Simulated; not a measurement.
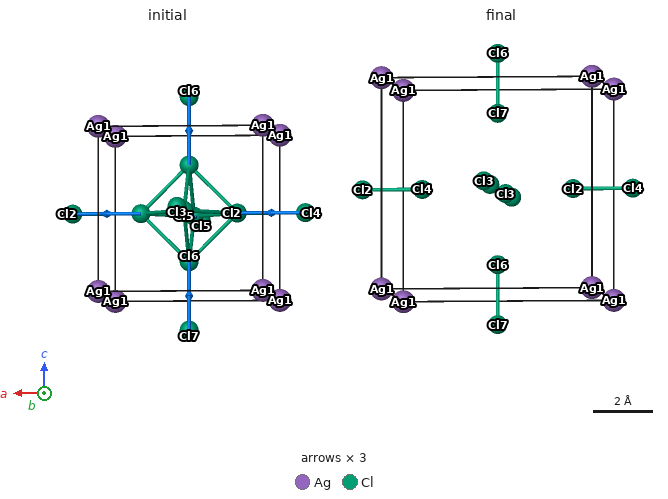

The structure of crystalline AgCl6 (a generated structure, set up in Pm-3m) (coarse preliminary run) before (left) and after (right) a relaxation, at one scale. The blue arrows give the displacements (the part carried along by the change of the cell is left out), 3 times their true length.

A ball-and-stick model of the cell of the calculation, seen from a free direction.

Method: DFT PBE, scalar-relativistic, plane waves, PAW. (plane-wave cutoff 420 eV; k-point mesh 4 × 4 × 4; occupations gaussian; smearing width 0.1 eV; no spin polarisation; cell and atoms relaxed; force threshold 0.04 eV/Å; at most 70 steps)

Question: Describe what moved and what it gained.

Answer: The largest moves relative to the cell, 0.47 Å, are those of Cl2, Cl3, Cl4, Cl5, Cl6 and Cl7. Cl4 goes along +a. Ag stays in place. The drawn cell changes as follows: a = b = c 5.662 → 7.246 Å (+28.0 %); the volume changes by +109.6 %. Some distances before and after: Cl2–Cl3 2.346 → 3.670 Å, Cl2–Cl4 2.344 → 2.056 Å. Near contacts open: Cl2–Cl3 (2.35 → 3.67 Å), Cl2–Cl5 (2.35 → 3.67 Å), Cl2–Cl6 (2.35 → 3.67 Å), Cl2–Cl7 (2.35 → 3.67 Å). The space group stays Pm-3m (No. 221). Over 9 accepted moves (11 points after the start) the energy falls by 9.853 eV per cell of the calculation. The largest force component goes from 7.1 to 0.0022 eV/Å. The pressure goes from 23.23 to 0.03 GPa. The SCF was repeated twice at an unchanged geometry on a basis and grid sized afresh for the cell, which shifted the energy by 0.188 eV per cell of the calculation at most. The run took 73 s on 1 thread of Arm Neoverse V2, with other jobs on the host, peak memory 0.53 GiB.

Limits of the set-up: an odd number of electrons was run without spin polarisation, which fails if the electron would localise.
